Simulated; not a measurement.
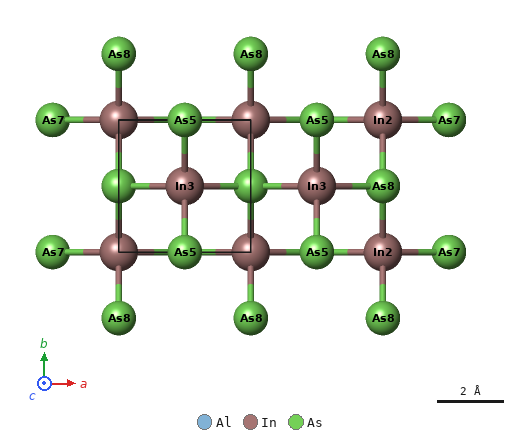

This is the input geometry for a relaxation of a crystal of AlIn$_{3}$As$_{4}$ (a generated structure, set up in P-4m2) (coarse preliminary run). Style: ball-and-stick. Shown: the cell of the calculation, repeated 2 × 1 × 1 with one cell outlined, along the c axis.

Level of theory: DFT PBE, scalar-relativistic, plane waves, PAW.

Input
```yaml
crystal:
  lattice:
    - [4.04806413, 0.0, 0.0]
    - [0.0, 4.04806413, 0.0]
    - [0.0, 0.0, 11.4496544]
  atoms:
    - { symbol: Al, position: [0.5, 0.5, 0.5] }
    - { symbol: In, position: [0.0, 0.0, 0.75] }
    - { symbol: In, position: [0.5, 0.5, 0.0] }
    - { symbol: In, position: [0.0, 0.0, 0.25] }
    - { symbol: As, position: [0.5, 0.0, 0.125] }
    - { symbol: As, position: [0.0, 0.5, 0.375] }
    - { symbol: As, position: [0.5, 0.0, 0.625] }
    - { symbol: As, position: [0.0, 0.5, 0.875] }
basis:
  ecutwfc: 420
kpoints:
  mp_grid: { grid: [4, 4, 2] }
hamiltonian:
  xc: pbe
scf:
  occupations: { method: gaussian, width: 0.1 }
  lower_state_search: "off"
output:
  forces: true
  stress: true
  eigenvalues: true
relax:
  adjacent_minimum: "off"
  f_tol: 0.04
  max_steps: 70
  cell: { stress_tol: 0.4 }
```

Command:
```bash
dft run input.yaml --threads 1 --pin off --max-ram 2560MiB --backend cpu --events-out ev --progress --plain --runs-dir out
```

Question: Where does the relaxation end?

Answer: After 3 accepted moves (4 points after the start) the energy has fallen by 213 meV per atom. The largest force component goes from 1.9 to 0.011 eV/Å. The pressure goes from 14.70 to −0.05 GPa. The SCF was repeated once at an unchanged geometry on a basis and grid sized afresh for the cell, which shifted the energy by 1.4 meV per atom at most. The largest moves relative to the cell, 0.19 Å, are those of As6 and As7. As6 goes along +c. By element the largest moves are As 0.19 Å, In 0.12 Å. Al stays in place. The volume changes by +19.5 %, with a = b 4.048 → 4.313 Å (+6.5 %), c 11.450 → 12.056 Å (+5.3 %). Some distances before and after: In2–As7 2.479 → 2.675 Å, In2–As8 2.479 → 2.665 Å, Al1–As6 2.479 → 2.525 Å. Bond angles that change, for instance: As6–Al1–As6 109.5° → 117.3°, Al1–As7–Al1 109.5° → 117.3°, As6–Al1–As7 109.5° → 105.7°. The space group stays P-4m2 (No. 115). Cost: 55 s on 1 thread of Intel(R) Xeon(R) Processor @ 2.70GHz (shared host), peak memory 0.52 GiB.

The structure at the end:

```xyz
8
Lattice="4.3130 0.0000 0.0000 0.0000 4.3130 0.0000 0.0000 0.0000 12.0558" Properties=species:S:1:pos:R:3 pbc="T T T"
Al    2.1565    2.1565    6.0279
In    4.3130    4.3130    8.9251
In    2.1565    2.1565    0.0000
In    4.3130    4.3130    3.1307
As    2.1565    4.3130    1.5654
As    4.3130    2.1565    4.7141
As    2.1565    4.3130    7.3417
As    4.3130    2.1565   10.4903
```

After the run, drawn alike:

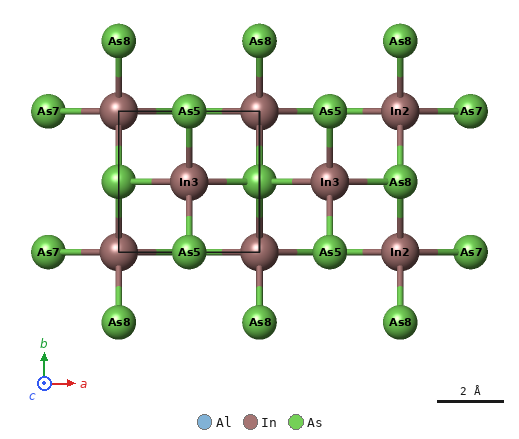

Limits of the set-up: the k-point mesh is coarse for a cell with partly filled bands.
